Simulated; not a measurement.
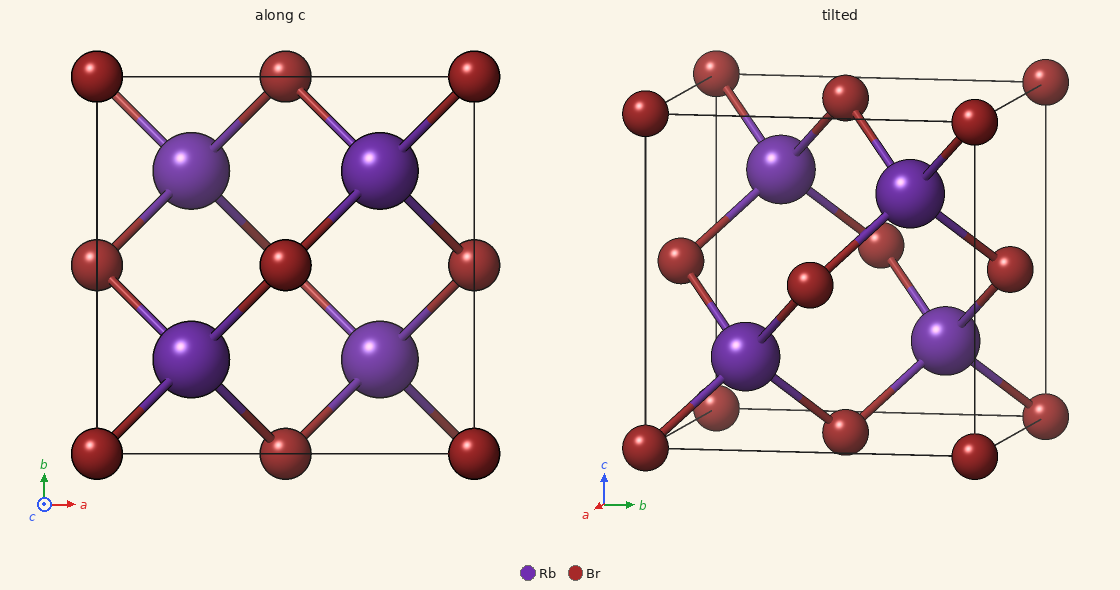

This ball-and-stick model is shown along the c axis and slightly off an axis. Atoms at the boundary of the conventional unit cell (the box) are drawn once for each face, edge or corner they touch.

RbBr, space group F-43m (No. 216), a = 7.67 Å, b = 7.67 Å, c = 7.67 Å, α = 90.00°, β = 90.00°, γ = 90.00°.

Setup: unnamed code, DFT, r2SCAN+rVV10, plane waves, PAW; plane waves to 500 eV, k-points about 0.24 Å⁻¹ apart, Fermi-Dirac smearing of 0.03 eV, no spin polarisation.

What does the calculation say: metal or gapped?

An insulator at this level, with a gap of 4.52 eV, indirect; the smallest direct gap is 4.62 eV.

It goes back to a structure type filled with these elements by a generator (whether the compound takes this form wasn't checked). This is the structure after a relaxation with DFT, r2SCAN+rVV10, plane waves, PAW.

Time and hardware: the r2SCAN+rVV10 relaxation behind this (2 atoms in its input) took 35 s of wall time on 2 threads of AMD EPYC 7R13 (Zen 3), with a peak memory of 0.95 GiB. The host was shared, so the time is rough. The program was a development build.
